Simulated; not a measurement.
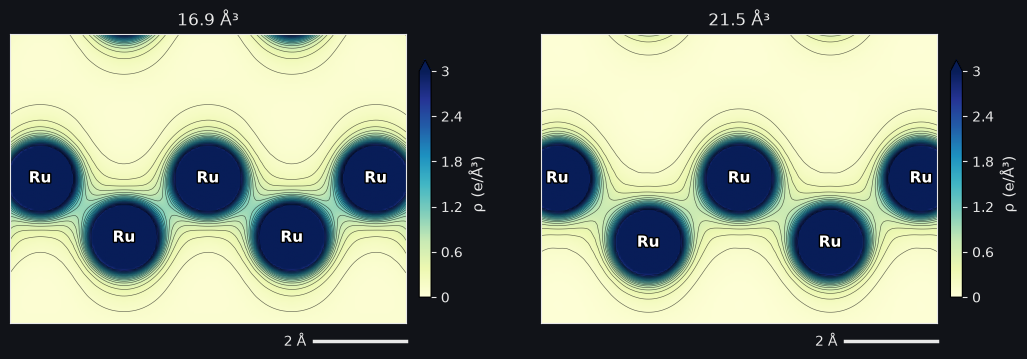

Ru. The valence pseudo-density of cells scaled evenly to different volumes (given per atom above each panel), on the (011̄) plane of each (indices in the axes of the cell below), at one length scale and on one colour scale.

A generated structure, not necessarily the stable one; computed without spin polarisation.

Method: DFT, LDA (PW92), plane waves (420 eV) with PAW, scalar-relativistic.

The density is the valence pseudo-density of a PAW calculation; it isn't the true density close to the nuclei.

The largest cell:

```
Ru
1.0
     0.00000    2.78119    2.78119
     2.78119    0.00000    2.78119
     2.78119    2.78119    0.00000
Ru
2
Direct
  0.12500 0.12500 0.12500
  0.87500 0.87500 0.87500
```

| volume (Å³/atom) | Ru–Ru contact in the plane (Å) | ρ at its midpoint (e/Å³) | pressure (GPa) | 
| --- | --- | --- | --- |
| 16.90 | 2.223 | 0.989 | 33.2 | 
| 19.21 | 2.319 | ? | ? | 
| 21.51 | 2.409 | 0.706 | −16.8 | 

### Estimate the missing row, and compare with the calculation.

Over the known rows ln ρ falls by 1.81 per Å of Ru–Ru distance (the line through the two), which gives 0.831 e/Å³ at 2.319 Å; the calculation gives 0.830 e/Å³. For the pressure, a straight line in volume between the neighbouring rows gives 8.1 GPa; the calculation gives 0.0, lower because pressure rises ever faster on compression.

Cost: 3 timed runs behind this (inputs of 2 atoms) took 1.3 to 1.6 s of wall time each, on 2 threads (processor not recorded). The program was a development build.
